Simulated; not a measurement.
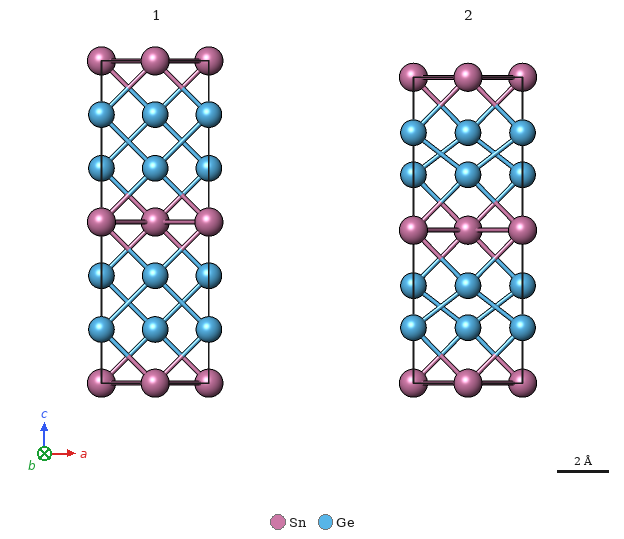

Two geometries of solid SnGe2 (a generated structure, set up in Fmmm) (coarse preliminary run), drawn at one scale. One is the start of a relaxation, the other its converged end. The picture is a ball-and-stick view of the conventional cell (4 times the calculation's cell), seen along the b axis. Lengths and directions refer to the drawn axes.

All numbers below come from an electronic-structure code, DFT PBE, scalar-relativistic, plane waves, PAW. Settings: plane-wave cutoff 420 eV; k-point mesh 6 × 6 × 6; occupations gaussian; smearing width 0.1 eV; no spin polarisation; cell and atoms relaxed; force threshold 0.04 eV/Å; at most 70 steps.

### Which geometry has the lower energy?

Structure 2 is the relaxed one. The energy falls by 69.3 meV per atom in 3 accepted moves (5 points after the start). The largest force component goes from 0.63 to 0.0031 eV/Å. Pressure: 1.01 GPa at the start and 0.07 GPa at the end. The line search rejected the trial step at point 2 of the run, counted from 0. The SCF was repeated once at an unchanged geometry on a basis and grid sized afresh for the cell, which shifted the energy by less than 0.05 meV per atom at most. The largest moves relative to the cell, 0.18 Å, are those of Ge atoms. Sn stays in place. The drawn cell changes at constant volume: a 4.294 → 4.360 Å (+1.5 %), b 4.820 → 5.003 Å (+3.8 %), c 12.881 → 12.226 Å (−5.1 %). Some distances before and after: Ge–Ge 3.036 → 2.753 Å, Sn–Sn 3.227 → 3.318 Å, Ge–Sn 3.036 → 3.108 Å. The space group stays Fmmm (No. 69). The run took 19 s on 1 thread of Intel(R) Xeon(R) Platinum 8488C (Sapphire Rapids), on a shared host, peak memory 0.45 GiB.
